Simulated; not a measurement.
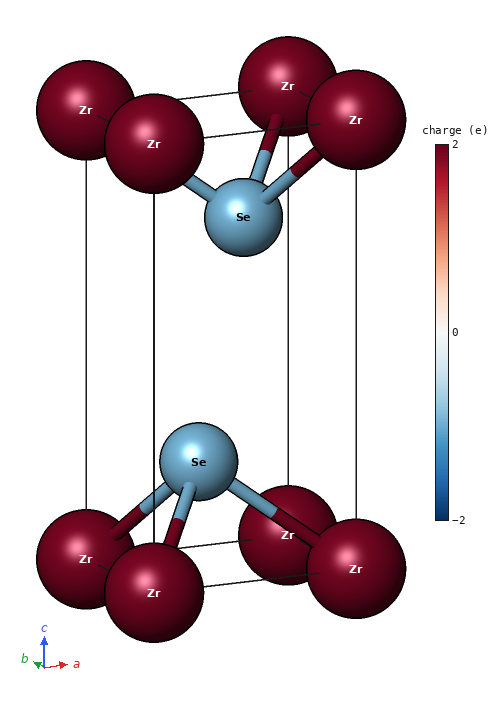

We look at a ball-and-stick model of the crystal slightly off an axis. The edges of the simulation cell are marked. The atoms of this ZrSe$_{2}$ cell are coloured by their Bader charge.

Theory: DFT, PAW plane waves, PBE. Numerical settings: wavefunction cutoff 420 eV, k-grid 8×8×4, Gaussian smearing of 0.085 eV, no spin polarisation.

Q: Give the charges by element.

A: Most positive: Zr; most negative: Se. Charges: about Zr +1.9 e; Se -1.0 e.

Shown is a generated cell, made by putting these elements into a known structure type (the compound may or may not exist in this form), as it stood before any relaxation. It was run through an electronic-structure code as a DFT input.

At this level of theory the cell isn't at rest (compressed, at 5 GPa and force components up to 0.8 eV/Å), so its distances can differ from those at equilibrium, the more so the softer the solid.

Cost: the run behind this (3 atoms in its input) took 25 s of wall time on one thread (processor not recorded). The program was a development build.
